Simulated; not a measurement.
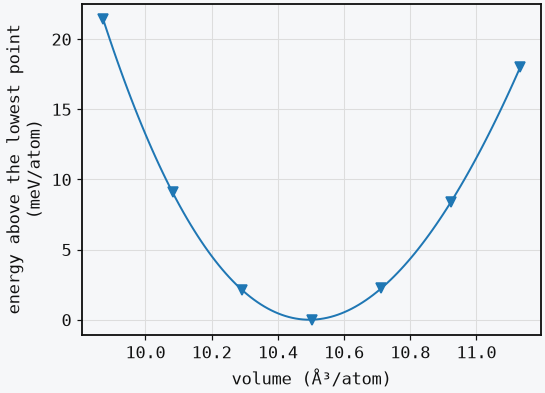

The figure shows the energy above the lowest point against volume for AsO₂, space group Fm-3m (No. 225) (one of a set of cubic test structures, which need not be the stable phase).

Computed with a development build: equation of state of a cubic crystal from periodic Kohn-Sham density functional theory without spin, third-order Birch-Murnaghan fit to the free energies; pressure corrected for the finite basis. Level: PBE.

structure type fluorite; atoms in cell 3; space group number 225; lattice centring face-centred primitive; k mesh 37×37×37; occupation method Fermi–Dirac; occupation width 0.06123 eV; wave cutoff 420 eV; datasets soft-1 PAW; density tolerance 1e−07 eV; bands 18; density cutoff ratio 4; search for lower states default.

From this curve and the settings, what does the calculation give for the pressure at the same points?

The pressure falls from 11.6 GPa at volume 9.87 Å³/atom to −8.6 GPa at 11.13 Å³/atom, and changes sign near 10.50 Å³/atom.

| volume (Å³/atom) | pressure (GPa) |
| --- | --- |
| 9.87 | 11.6 |
| 10.08 | 7.3 |
| 10.29 | 3.4 |
| 10.50 | −0.1 |
| 10.71 | −3.2 |
| 10.92 | −6.1 |
| 11.13 | −8.6 |

Keep in mind: cubic model structure, not the ambient form.
